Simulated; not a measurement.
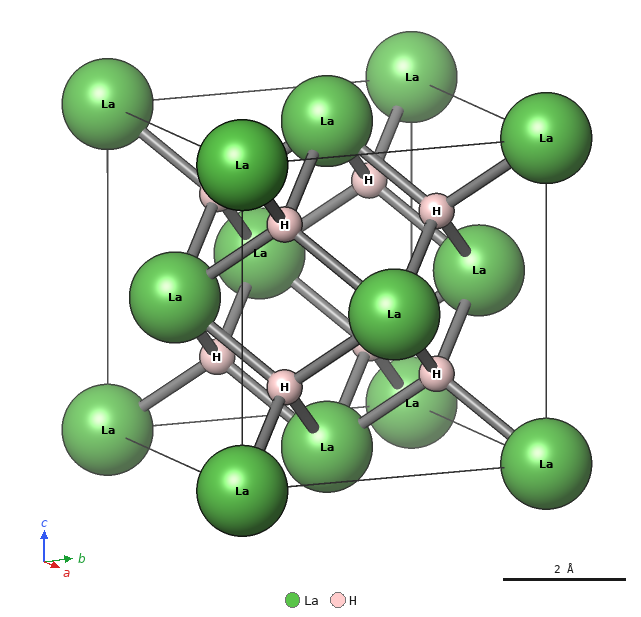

The figure gives a ball-and-stick picture of the atoms, viewed slightly off an axis. The lines enclose the conventional unit cell; boundary atoms appear with their images. Cell: a = 5.46 Å, b = 5.46 Å, c = 5.46 Å, α = 90.00°, β = 90.00°, γ = 90.00°.

Origin: a generated cell, made by putting these elements into a known structure type (the compound may or may not exist in this form); unrelaxed. A calculation with the program used it as input.

Q: Describe the arrangement of the atoms.

A: It has the composition LaH2. Space group Fm-3m (No. 225), lattice face-centred cubic. This arrangement goes by the name fluorite (CaF₂ type). It has 12 atoms to the cell (4 La, 8 H). La is coordinated by eight H in a cubic arrangement at about 2.4 Å. About every H there are four La in a tetrahedral arrangement at about 2.4 Å. The bonds build a three-dimensional framework.

Setup: unnamed code, DFT, PAW plane waves, r2SCAN, spin-orbit; 500 eV cutoff, k-points about 0.18 Å⁻¹ apart, Gaussian smearing of 0.18 eV, no moments seeded, so the run stays non-magnetic, spinor wavefunctions.

Q: Classify it as metallic or gapped, with the value.

A: No gap: in this calculation bands cross the Fermi level.

Q: Give the Bader charge of each element.

A: La +1.53 e; H -0.77 e.

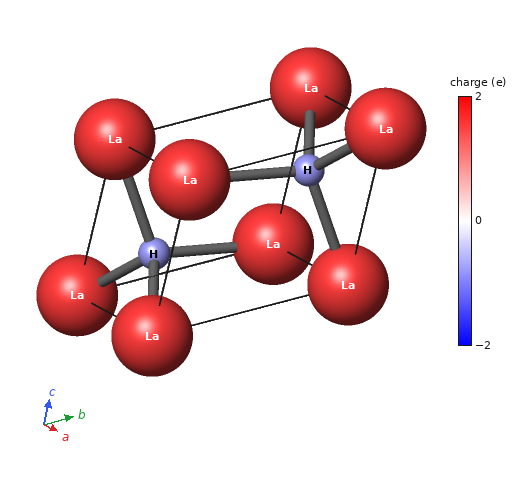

The atoms coloured by those charges. The run's cell of 3 atoms is drawn, so axes and origin can differ from the first picture.

Q: Is the structure in equilibrium?

A: No. All forces vanish to within 0.01 eV/Å. The pressure is 8.6 GPa, so the cell would expand.

The run behind this (3 atoms in its input) took 13 s on 2 threads (processor not recorded). The program was a development build.
